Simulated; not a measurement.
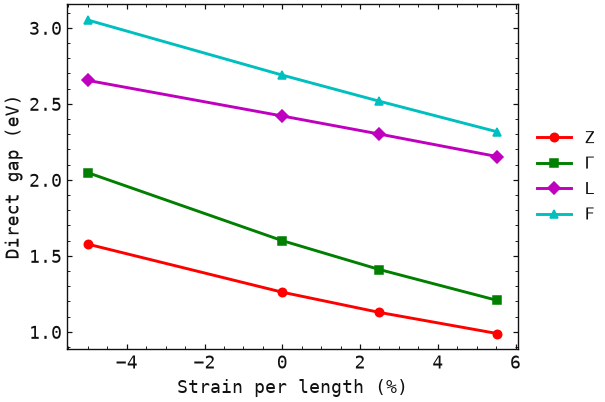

Direct gap at each named k point. The names follow the standardised cell of this lattice; in reduced coordinates of the cell that was run, Z is (0.5, 0.5, 0.5), L is (0.5, 0, 0) and F is (0.5, 0, 0.5).

System: KBiTe2, space group R-3m, 4 atoms in the primitive cell, relaxed with r2SCAN; unstrained, a = 4.566 Å, c = 24.759 Å (hexagonal axes). All lengths are scaled by the strain listed, and the atoms are relaxed again with r2SCAN. Points keep the names and reduced coordinates of the unstrained primitive cell. PBE, built-in PAW set, no spin polarisation, no spin-orbit coupling, 6×6×6 k mesh, 420 eV cutoff, Fermi-Dirac smearing of 0.02 eV.

### How does each gap move from −5 % to +5.53 %?

Z falls by 0.59 eV, Γ falls by 0.84 eV, L falls by 0.50 eV and F falls by 0.73 eV.

### How fast do these gaps move with strain?

Straight lines through the points have slopes of −56 at Z, −80 at Γ, −48 at L and −70 at F (meV for each 1 % of strain). The points bend away from straight lines by up to 0.03 eV, so these are means over the range.

The values:
```
 strain  Z (eV)  Γ (eV)  L (eV)  F (eV)
   −5 %    1.58    2.05    2.65    3.05
    0 %    1.26    1.60    2.42    2.69
 +2.5 %    1.13    1.41    2.30    2.52
+5.53 %    0.99    1.21    2.15    2.32
```

The smallest gap over all k points computed is 1.39, 1.09, 0.96 and 0.82 eV in turn; it lies up to 0.19 eV under the lowest value plotted. Spin-orbit coupling is left out, which matters for Bi and Te. The cell was built by a generator and needn't be a form met in nature.

Run times: 4 timed runs behind this (PBE single point; inputs of 4 atoms) needed 2.3 to 12 s of wall time each, on 2 to 4 threads (processor not recorded). Launch command of the longest: `dft run input.yaml --threads 2 --pin off --max-ram 2211MiB --backend cpu --events-out ev --progress --plain --runs-dir out`. The program was a development build.
